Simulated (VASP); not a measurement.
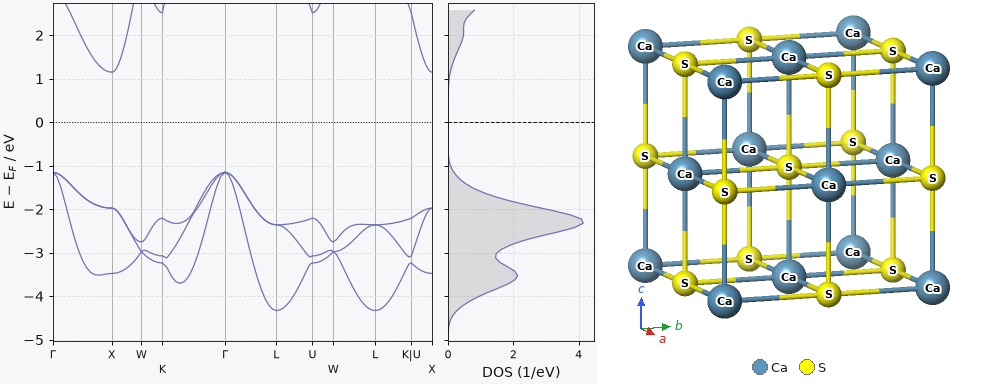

Band structure and density of states, beside the structure. Energies are counted from the Fermi level, put mid-gap where there is a gap. The DOS curve is built from the levels of the k mesh with Gaussians 0.55 eV wide, which also blur the band edges; ripples of that width can come from the mesh.

Calculation on rocksalt CaS, space group Fm-3m, 2 atoms in the primitive cell; cubic a = 5.650 Å.

Computed with VASP 6.6.1: PBE, VASP PAW PBE potentials, release 64 (Ca_sv, S), no spin polarisation, no spin-orbit coupling, 8×8×8 k mesh, 520 eV cutoff, Gaussian smearing of 0.02 eV.

Metal, semiconductor or insulator, and what is the gap?

Answer. The bands leave a gap. The gap along this path is 2.30 eV and indirect, from the valence-band top at Γ to the conduction-band bottom at X; the smallest direct gap is 3.12 eV, at X.

What are the direct gaps at U, X and K?

Answer. The direct gaps are 4.72 eV at U, 3.12 eV at X and 4.72 eV at K.

LDA, GGA and most meta-GGA functionals understate gaps. The cell was built from a pattern and not relaxed, so its bond lengths can be off.

The PBE band structure behind this (2 atoms in its input) took 57 s of wall time on one MPI rank of Intel Xeon Platinum 8488C (Sapphire Rapids). Command: `mpirun -np 1 vasp_std > vasp.out`. The host was shared with other jobs, which can slow a run.
